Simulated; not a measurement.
Nudged elastic band, with input and output: TiSi₁₆ (part 3 of 3)

Continued. System: TiSi₁₆ (defect cell, 17 atoms in the cell). Method: DFT LDA, scalar-relativistic, plane waves, PAW, PAW set soft_1, no spin polarisation; cutoff 420 eV, 2×2×2 k-mesh, Gaussian smearing of 0.02 eV. It belongs to a series of runs on one base structure; here: band between the two ends.

Geometry of the input (Å; fractional positions):
```
0.0000  5.4300  5.4300
5.4300  0.0000  5.4300
5.4300  5.4300  0.0000
Si 0.0091  -0.0010  0.0043
Si 0.1278  0.1307  0.1282
Si 0.0092  -0.0025  0.5026
Si 0.1440  0.1207  0.6241
Si 0.0003  0.5014  0.0072
Si 0.1254  0.6259  0.1282
Si 0.0051  0.5041  0.5028
Si 0.1241  0.6251  0.6367
Si 0.5017  0.0021  0.0054
Si 0.6266  0.1272  0.1368
Si 0.5086  0.0061  0.4999
Si 0.6262  0.1275  0.6236
Si 0.4983  0.5088  0.0053
Si 0.6298  0.6282  0.1284
Si 0.4963  0.5093  0.5027
Si 0.6205  0.6422  0.6250
Ti 0.7559  0.2551  0.7516
```

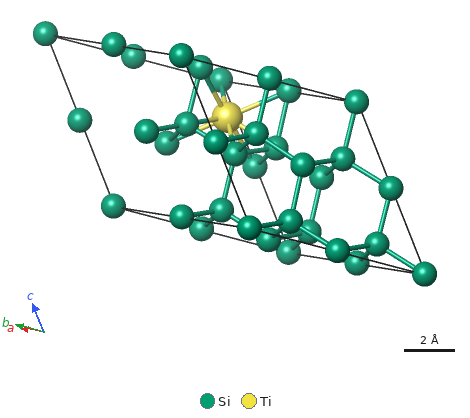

**Figure 1.** The input geometry (ball-and-stick view of the cell of the calculation, seen at an oblique angle).

**Output, continued**
```
  k-point 1: bands = ["-48.8984", "-25.6559", "-25.5625", "-25.5556", "-4.3803", "-4.3528", "-2.6348", "-2.5122", "-2.4831", "-2.4218", "-2.2719", "-2.2601", "0.0609", "0.2001", "0.3914", "0.4136", "0.4997", "0.5863", "2.5743", "2.8040", "3.0555", "3.0794", "3.1593", "3.2190", "3.2417", "3.3780", "4.2712", "4.2902", "4.4560", "4.5093", "4.6133", "4.8061", "5.6304", "5.9138", "5.9423", "6.2789", "6.5144", "7.3070", "7.6819", "7.9464", "7.9651", "8.1404", "8.1825", "8.2897", "8.5794", "8.6189", "8.6874", "9.3161", "10.0252", "10.3128", "10.4518", "10.5967", "10.9977", "11.0736", "11.2671"]
  k-point 2: bands = ["-48.8984", "-25.6559", "-25.5625", "-25.5556", "-4.3803", "-4.3528", "-2.6331", "-2.5150", "-2.4860", "-2.4183", "-2.2692", "-2.2618", "0.0589", "0.1968", "0.3854", "0.4157", "0.5020", "0.5945", "2.5751", "2.8037", "3.0550", "3.0756", "3.1628", "3.2224", "3.2363", "3.3744", "4.2691", "4.2918", "4.4568", "4.5130", "4.6128", "4.8047", "5.6285", "5.9198", "5.9402", "6.2855", "6.5144", "7.3122", "7.6823", "7.9402", "7.9690", "8.1381", "8.1815", "8.2879", "8.5771", "8.6186", "8.6873", "9.3109", "10.0165", "10.3137", "10.4662", "10.5912", "11.0050", "11.0758", "11.2662"]
  k-point 7: bands = ["-48.8984", "-25.6559", "-25.5625", "-25.5556", "-4.4035", "-4.3518", "-2.6190", "-2.5269", "-2.4594", "-2.4556", "-2.2408", "-2.2395", "0.1103", "0.1792", "0.1868", "0.5122", "0.6412", "0.6485", "2.6806", "2.8263", "2.9815", "2.9836", "3.0259", "3.1193", "3.1919", "3.1923", "4.4826", "4.4894", "4.7233", "4.7321", "4.8421", "4.8434", "4.9997", "5.0053", "6.0336", "6.0353", "7.0750", "7.0771", "7.5602", "7.7716", "8.1216", "8.1241", "8.4308", "8.4393", "8.5672", "8.8628", "9.1686", "10.0755", "10.0760", "10.3346", "10.3354", "10.8481", "11.0568", "11.0591", "11.0611"]
this run last wrote the band of iteration 10 to [file]; this run last wrote the band within `neb.f_tol` of iteration 6 to [file]
--- NEB band (7 images, 10 band iterations, 647 SCF iterations) ---
  forward barrier  = 1.738507 eV
  backward barrier = 1.738428 eV
  lagrangian_above_aufbau_ev (what the smearing adds, to first order; not taken off the barriers): saddle image -0.005319 eV, end points -0.001829 and -0.001012 eV
  climbing image's point = of a kind that is not told: the force calls were inconclusive, a negative curvature could not be distinguished from the path's own, the only one lies far off the path, or fixed occupations may fill a level only in part (lowest curvatures found: -4.06 and 0.05 eV/Å²)
  energies are F+E_penalty+E_count in eV, relative to image 0
  image     s (Å)  Δ vs image 0  max|band force component| (eV/Å)
      0    0.0000      0.000000                                 —
      1    0.5123      0.160605                          5.821e-3
      2    1.0245      1.092506                          5.806e-3
  *   3    1.5366      1.738507                          2.876e-3
      4    2.0411      1.109043                          6.030e-3
      5    2.5456      0.176076                          6.096e-3
      6    3.0502      0.000078                                 —
  climbing-image geometry (image 3):
  cell:  # Å, volume = 320.2060 Å³
    - [0.0, 5.43, 5.43]
    - [5.43, 0.0, 5.43]
    - [5.43, 5.43, 0.0]
  atoms:
    - { symbol: Si, position: [0.011572948829587218, -0.021879310308247246, 0.011656983347939208] }
    - { symbol: Si, position: [0.12587452904939223, 0.12021429695556923, 0.12609068522208972] }
    - { symbol: Si, position: [0.011775017135334366, 0.006183024176316233, 0.4994731047050099] }
    - { symbol: Si, position: [0.15399410129293148, 0.12050129345988739, 0.6136751908868718] }
    - { symbol: Si, position: [-0.01582029542851454, 0.4914051296734859, -0.016073115453988956] }
    - { symbol: Si, position: [0.10994355842116937, 0.6171346609783981, 0.10900597813353713] }
    - { symbol: Si, position: [0.01095289590707016, 0.5183435740964705, 0.470347005133586] }
    - { symbol: Si, position: [0.12550296066938232, 0.6328094464719773, 0.6124136638816192] }
    - { symbol: Si, position: [0.4992635386578247, 0.006582106698831053, 0.013155093535251572] }
    - { symbol: Si, position: [0.613855048522755, 0.12119686871820237, 0.15502867777324159] }
    - { symbol: Si, position: [0.514926000309968, 0.02248976371856548, 0.5163798806461954] }
    - { symbol: Si, position: [0.6406399785651584, 0.14807025222592213, 0.6416637868800561] }
    - { symbol: Si, position: [0.47087178353724357, 0.5190191646033863, 0.011693081667065341] }
    - { symbol: Si, position: [0.6130386985992575, 0.6332089846068638, 0.1261107178840506] }
    - { symbol: Si, position: [0.4988900404621819, 0.5192596279168256, 0.49949095937270593] }
    - { symbol: Si, position: [0.6132102125743337, 0.6615025723201877, 0.6137060730998152] }
    - { symbol: Ti, position: [0.8124151128949246, 0.3197976786873591, 0.8126597032849565] }
```

**The last band as extended XYZ (Å, eV, eV/Å)**
```
17
Lattice="0.0000 5.4300 5.4300 5.4300 0.0000 5.4300 5.4300 5.4300 0.0000" Properties=species:S:1:pos:R:3:forces:R:3 image=0 energy=-12186.82642
Si    0.0184    0.0733    0.0444    0.0105  -0.0033   0.0016
Si    1.4056    1.3897    1.4035    0.0086   0.0039   0.0036
Si    2.7158    2.7793    0.0368   -0.0046  -0.0258   0.0039
Si    4.0441    4.1709    1.4375    0.0074   0.0043   0.0114
Si    2.7618    0.0410    2.7243   -0.0103  -0.0048  -0.0003
Si    4.0948    1.3766    4.0795    0.0056   0.0024  -0.0146
Si    5.4673    2.7578    2.7645    0.0017  -0.0075   0.0104
Si    6.8515    4.1314    4.0679    0.0052  -0.0009  -0.0141
Si    0.0406    2.7534    2.7358   -0.0033  -0.0013  -0.0130
Si    1.4333    4.1453    4.0930    0.0023   0.0146  -0.0089
Si    2.7474    5.4764    2.7949    0.0070  -0.0067  -0.0151
Si    4.0785    6.7867    4.0924    0.0009   0.0146   0.0088
Si    2.7914    2.7343    5.4683   -0.0048   0.0064   0.0092
Si    4.1082    4.1168    6.8306    0.0059   0.0055   0.0065
Si    5.4952    5.4243    5.4605   -0.0213   0.0015   0.0122
Si    6.8807    6.7631    6.8566    0.0020   0.0081   0.0180
Ti    5.4661    8.1855    5.4898   -0.0128  -0.0109  -0.0195
17
Lattice="0.0000 5.4300 5.4300 5.4300 0.0000 5.4300 5.4300 5.4300 0.0000" Properties=species:S:1:pos:R:3:forces:R:3 image=1 energy=-12186.66581
Si   -0.0237    0.0959   -0.0240    0.0673  -0.0238   0.0685
Si    1.3639    1.3862    1.3632    0.0622   0.0204   0.0612
Si    2.7399    2.8067    0.1015    0.0167   0.0213   0.0226
Si    4.0666    4.1966    1.4925    0.1676  -0.0005  -0.0031
Si    2.6378   -0.0897    2.6389    0.0957   0.0967   0.0946
Si    3.9825    1.2539    3.9847    0.0845   0.0845   0.0809
Si    5.4035    2.6740    2.8206    0.0697   0.0718  -0.0164
Si    6.7909    4.0627    4.1102    0.0651   0.0653   0.0199
Si    0.1083    2.8110    2.7406    0.0187   0.0176   0.0105
Si    1.4983    4.2011    4.0698   -0.0005  -0.0039   0.1669
Si    2.8800    5.5793    2.8754   -0.0717  -0.0692  -0.0663
Si    4.1959    6.8965    4.1914   -0.1351  -0.1386  -0.1301
Si    2.8245    2.6776    5.4068   -0.0262   0.0676   0.0665
Si    4.1140    4.0664    6.7940    0.0179   0.0615   0.0603
Si    5.5356    5.4409    5.5331    0.0195   0.0164   0.0197
Si    6.9252    6.7662    6.9240    0.0013   0.1657  -0.0047
Ti    5.5906    8.2909    5.5875   -0.4528  -0.4528  -0.4510
17
Lattice="0.0000 5.4300 5.4300 5.4300 0.0000 5.4300 5.4300 5.4300 0.0000" Properties=species:S:1:pos:R:3:forces:R:3 image=2 energy=-12185.73391
Si   -0.0477    0.1104   -0.0482    0.0852  -0.0549   0.0844
Si    1.3455    1.3744    1.3447    0.0877   0.0246   0.0905
Si    2.7433    2.7954    0.1037    0.0446   0.0787   0.0805
Si    3.9878    4.1973    1.5062    0.0559   0.1182   0.1160
Si    2.5991   -0.1420    2.6013    0.1283   0.1297   0.1284
Si    3.9486    1.2076    3.9528    0.0759   0.0748   0.0738
Si    5.3774    2.6353    2.8463    0.0883   0.0891  -0.0548
Si    6.7703    4.0289    4.1114    0.0913   0.0909   0.0269
Si    0.1130    2.8015    2.7452    0.0808   0.0797   0.0459
Si    1.5150    4.2035    3.9933    0.1179   0.1159   0.0613
Si    2.9326    5.6195    2.9256    0.0805   0.0814   0.0822
Si    4.2823    6.9703    4.2778    0.0303   0.0310   0.0383
Si    2.8528    2.6411    5.3828   -0.0559   0.0849   0.0832
Si    4.1162    4.0347    6.7754    0.0244   0.0874   0.0905
Si    5.5380    5.4321    5.5348    0.0786   0.0455   0.0794
Si    6.9400    6.6763    6.9376    0.1196   0.0574   0.1153
Ti    5.8526    8.5402    5.8494   -1.1335  -1.1343  -1.1416
17
Lattice="0.0000 5.4300 5.4300 5.4300 0.0000 5.4300 5.4300 5.4300 0.0000" Properties=species:S:1:pos:R:3:forces:R:3 image=3 energy=-12185.08791
Si   -0.0555    0.1261   -0.0560   -0.0006   0.0009   0.0016
Si    1.3374    1.3682    1.3363   -0.0018  -0.0028  -0.0007
Si    2.7457    2.7761    0.0975    0.0020   0.0001   0.0007
Si    3.9866    4.1684    1.4905    0.0014   0.0013   0.0005
Si    2.5811   -0.1732    2.5824   -0.0008  -0.0006  -0.0008
Si    3.9429    1.1889    3.9480    0.0011   0.0007   0.0012
Si    5.3686    2.6135    2.8741   -0.0006   0.0010  -0.0004
Si    6.7616    4.0069    4.1176   -0.0008  -0.0006  -0.0021
Si    0.1072    2.7824    2.7467    0.0012   0.0004   0.0022
Si    1.4999    4.1750    3.9913    0.0014   0.0000   0.0021
Si    2.9261    5.6000    2.9182   -0.0025  -0.0023  -0.0025
Si    4.2883    6.9629    4.2827    0.0003   0.0003   0.0004
Si    2.8818    2.6203    5.3751    0.0008  -0.0001   0.0005
Si    4.1231    4.0136    6.7671   -0.0026  -0.0015  -0.0005
Si    5.5318    5.4212    5.5286    0.0003   0.0020   0.0002
Si    6.9244    6.6622    6.9217    0.0019   0.0014  -0.0003
Ti    6.1492    8.8242    6.1479   -0.0008  -0.0003  -0.0021
17
Lattice="0.0000 5.4300 5.4300 5.4300 0.0000 5.4300 5.4300 5.4300 0.0000" Properties=species:S:1:pos:R:3:forces:R:3 image=4 energy=-12185.71738
Si   -0.0701    0.1137   -0.0717   -0.1206  -0.0527  -0.1126
Si    1.3317    1.3579    1.3302   -0.0799  -0.0425  -0.0787
Si    2.7528    2.7556    0.0893   -0.0237  -0.0886  -0.0896
Si    4.0159    4.1481    1.4835    0.0579  -0.0837  -0.0826
Si    2.5864   -0.1808    2.5859   -0.0350  -0.0371  -0.0388
Si    3.9355    1.1684    3.9410   -0.0833  -0.0841  -0.0853
Si    5.3535    2.5842    2.8738   -0.1193  -0.1153  -0.0579
Si    6.7555    3.9878    4.1189   -0.0780  -0.0781  -0.0479
Si    0.0990    2.7612    2.7532   -0.0907  -0.0912  -0.0256
Si    1.4917    4.1541    4.0197   -0.0857  -0.0883   0.0544
Si    2.9207    5.5816    2.9133   -0.0751  -0.0746  -0.0710
Si    4.2707    6.9323    4.2644   -0.1278  -0.1276  -0.1318
Si    2.8819    2.5920    5.3598   -0.0520  -0.1188  -0.1150
Si    4.1258    3.9946    6.7609   -0.0433  -0.0797  -0.0785
Si    5.5241    5.4151    5.5200   -0.0890  -0.0242  -0.0903
Si    6.9167    6.6778    6.9146   -0.0833   0.0562  -0.0848
Ti    6.4414    9.1035    6.4426    1.1288   1.1304   1.1359
17
Lattice="0.0000 5.4300 5.4300 5.4300 0.0000 5.4300 5.4300 5.4300 0.0000" Properties=species:S:1:pos:R:3:forces:R:3 image=5 energy=-12186.65034
Si   -0.0566    0.0243   -0.0584   -0.0047  -0.1792   0.0022
Si    1.3335    1.3486    1.3306   -0.0271  -0.0144  -0.0248
Si    2.7554    2.7250    0.0724   -0.0196  -0.0636  -0.0629
Si    4.0439    4.1123    1.4615    0.0266  -0.0702  -0.0717
Si    2.6691   -0.1106    2.6681    0.1379   0.1368   0.1428
Si    3.9846    1.2042    3.9885    0.0709   0.0704   0.0624
Si    5.3680    2.5852    2.7985    0.0001   0.0023  -0.1786
Si    6.7586    3.9772    4.1250   -0.0187  -0.0193  -0.0145
Si    0.0805    2.7294    2.7541   -0.0684  -0.0683  -0.0245
Si    1.4679    4.1169    4.0441   -0.0742  -0.0754   0.0203
Si    2.8899    5.5383    2.8841   -0.0855  -0.0842  -0.0850
Si    4.2351    6.8836    4.2287   -0.0987  -0.0995  -0.0974
Si    2.8043    2.5914    5.3726   -0.1806  -0.0035   0.0011
Si    4.1295    3.9829    6.7615   -0.0165  -0.0276  -0.0247
Si    5.5067    5.4043    5.5030   -0.0639  -0.0206  -0.0631
Si    6.8938    6.6927    6.8921   -0.0704   0.0241  -0.0733
Ti    6.7022    9.3515    6.7031    0.4928   0.4918   0.4919
17
Lattice="0.0000 5.4300 5.4300 5.4300 0.0000 5.4300 5.4300 5.4300 0.0000" Properties=species:S:1:pos:R:3:forces:R:3 image=6 energy=-12186.82634
Si    0.0063   -0.0150    0.0021    0.0111  -0.0135   0.0035
Si    1.4030    1.3412    1.3932   -0.0189   0.0165   0.0144
Si    2.7710    2.6700    0.0314   -0.0027   0.0053  -0.0031
Si    4.0741    4.0411    1.4220   -0.0118  -0.0036  -0.0089
Si    2.7904   -0.0124    2.7868    0.0110  -0.0238   0.0177
Si    4.1091    1.2810    4.1190    0.0011   0.0235  -0.0057
Si    5.4016    2.6344    2.8073    0.0198   0.0013   0.0097
Si    6.8133    4.0253    4.1423   -0.0021   0.0116  -0.0055
Si    0.0414    2.6725    2.7632    0.0050   0.0020  -0.0059
Si    1.4260    4.0469    4.0702   -0.0193  -0.0164  -0.0123
Si    2.7824    5.4399    2.7771   -0.0038  -0.0096  -0.0079
Si    4.1266    6.7772    4.1163   -0.0028  -0.0006  -0.0016
Si    2.8042    2.6408    5.4068    0.0106  -0.0009   0.0040
Si    4.1458    4.0293    6.8130   -0.0036   0.0040   0.0033
Si    5.4541    5.4156    5.4513    0.0075  -0.0064  -0.0006
Si    6.8258    6.7344    6.8299    0.0004  -0.0001   0.0022
Ti    6.8244    9.4456    6.8273   -0.0015   0.0106  -0.0035
```

**Key numbers**

| quantity | value |
| --- | --- |
| outcome | converged |
| highest image above the start | 1.738 eV |
| highest image above the end | 1.738 eV |
| electrons treated | 76 |
| wall time | 9.7 min |
| peak memory | 0.84 GiB |

Warnings of the run: the PAW datasets were made with another functional. The k-point mesh may be coarse for a cell of this size, so the results may not be converged.

Hardware: one thread of Arm Neoverse V1. The host was shared with other jobs. The program was a development build.
